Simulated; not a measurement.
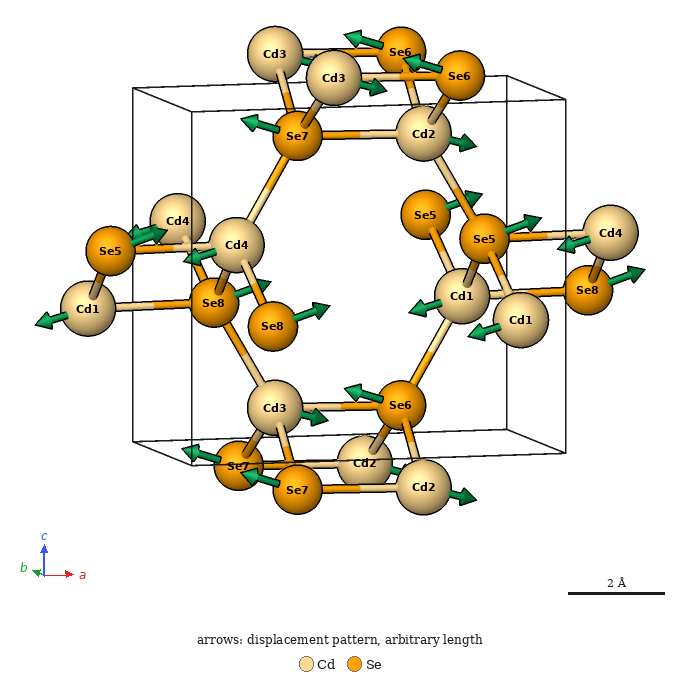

One vibrational mode of a crystal of CdSe (a generated structure) at the zone centre. The green arrows give the relative displacements of the atoms. The picture is a ball-and-stick view of the cell of the calculation, seen slightly off an axis.

Method: DFT PBE, scalar-relativistic, plane waves, PAW. Settings: plane-wave cutoff 420 eV; k-point mesh 4 × 6 × 4; occupations fixed; no spin polarisation.

Frequencies are those without the non-analytic (LO–TO) term.

> Give the symmetry, activity and frequency of this mode.

This is the B₁u mode at 4.26 THz, optical level 12 of 21, counted from below, infrared-active by symmetry. It stretches the Cd–Se bonds (2.75 Å); the kinetic energy is shared as Se 51 %, Cd 49 %. Its infrared intensity is 0.82 (D/Å)²/amu.

Run time: the PBE phonon run behind this took 13 min of wall time on 4 threads of Intel Xeon Platinum 8259CL (Skylake/Cascade Lake), with a peak memory of 4.8 GiB. The host was shared, and the program was a development build.
